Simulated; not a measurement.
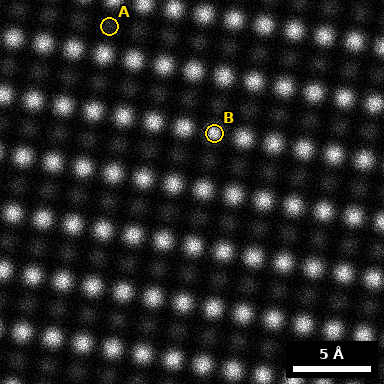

Z-contrast image of ScTe (P6_3/mmc, No. 194) along [210]. Simulation: incoherent imaging, intensity Z^1.8 per atom, probe width 0.96 Å, thin sample. Shot noise was added. Atomic positions: the geometry relaxed with DFT PBE, scalar-relativistic, plane waves, PAW; the starting structure was generated, so it need not be a known form of this composition.

```
Sc Te
1.0
     3.98491    0.00000    0.00000
    -1.99245    3.45103    0.00000
     0.00000    0.00000    7.50316
Sc Te
2 2
Direct
  0.33333 0.66667 0.75000
  0.66667 0.33333 0.25000
  0.00000 0.00000 0.00000
  0.00000 0.00000 0.50000
```

### Assign the marked columns.

A: Sc (1 Sc per 6.90 Å along the beam; about 20 % of the brightest peak). B: Te (1 Te per 6.90 Å along the beam; the brightest kind). Brightness is counted from the darkest point of the image.

Run time: the PBE cell relaxation behind this (4 atoms in its input) took 1.7 min on one thread of Arm Neoverse V1, with a peak memory of 0.5 GiB. The host was shared, and the program was a development build.
